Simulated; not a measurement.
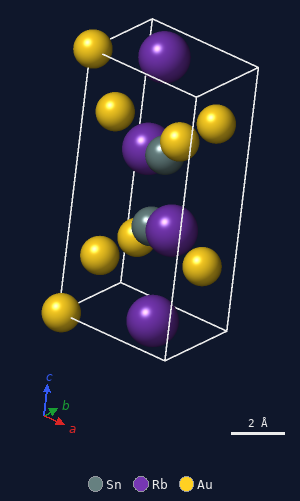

Starting frame of a dynamics run of a 13-atom cell of Rb4Sn2Au7. The picture is a spheres-only view of the simulation cell, seen slightly off an axis.

All numbers below come from an electronic-structure code, DFT, PAW plane waves, PBE.

The input:
```yaml
crystal:
  lattice:
    - [6.564173, -0.047795, 0.054676]
    - [-3.323478, 5.850543, 0.035248]
    - [-3.217928, 2.069151, 9.568966]
  atoms:
    - { symbol: Sn, position: [0.4494, 0.549107, 0.346649] }
    - { symbol: Sn, position: [0.543917, 0.455647, 0.645033] }
    - { symbol: Rb, position: [0.822797, 0.191867, 0.439504] }
    - { symbol: Rb, position: [0.199892, 0.813717, 0.564723] }
    - { symbol: Au, position: [0.011906, 0.02042, 0.998206] }
    - { symbol: Au, position: [0.788213, 0.211024, 0.767789] }
    - { symbol: Au, position: [0.787438, 0.803138, 0.768321] }
    - { symbol: Au, position: [0.184546, 0.200451, 0.772061] }
    - { symbol: Au, position: [0.20982, 0.783774, 0.234433] }
    - { symbol: Au, position: [0.821746, 0.786153, 0.236001] }
    - { symbol: Au, position: [0.207011, 0.189511, 0.232137] }
    - { symbol: Rb, position: [0.684279, 0.314105, 0.057601] }
    - { symbol: Rb, position: [0.312472, 0.687882, 0.946736] }
kpoints:
  mp_grid: { grid: [3, 3, 2] }
magnetization:
  spin_polarized: false
scf:
  occupations: { method: fermi_dirac, width: 0.1 }
  initial_density: { chi_scale: 0.0 }
hamiltonian:
  pseudopotentials: { kind: paw }
  xc: pbe
basis:
  ecutwfc: 420
md:
  timestep: 1.0
  n_steps: 60
  ensemble: nvt_langevin
  temperature: 600.0
  initial_velocities: maxwell_boltzmann
  seed: 154626
```

Run as
```bash
dft run input.yaml --threads 2 --pin off --max-ram 2560MiB --backend cpu --events-out ev --progress --plain --runs-dir out
```

Question: What does the trajectory do?

Answer: Over the second half the temperature averages 522 K (spread ±38 K). The potential energy in the second half lies on average 3.0 meV per atom above the first frame. Root-mean-square distances from the starting positions over the second half, with the common drift of all atoms taken out: Rb 0.16 Å, Sn 0.12 Å, Au 0.11 Å. The run lasts only 60 fs, too short to tell vibration from diffusion.

Along the run (each row but the first and the last is the mean over the interval that it begins):

```csv
time (fs),potential energy (meV/atom),T (K)
0.0,0.0,554
7.0,-1.6,512
14.0,-1.7,526
21.0,-0.2,582
28.0,1.6,574
35.0,3.4,552
42.0,3.6,500
49.0,3.0,504
56.0,2.8,488
```

The paths of the atoms, magnified 3 times:

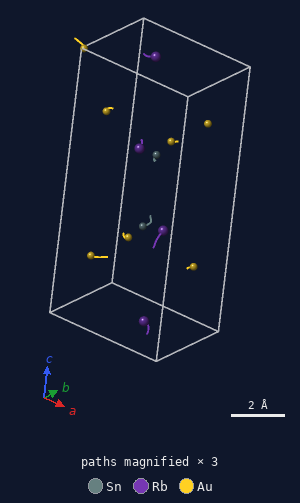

The run took 27 min on 2 threads of Arm Neoverse N1, with other jobs on the host, peak memory 1.2 GiB.
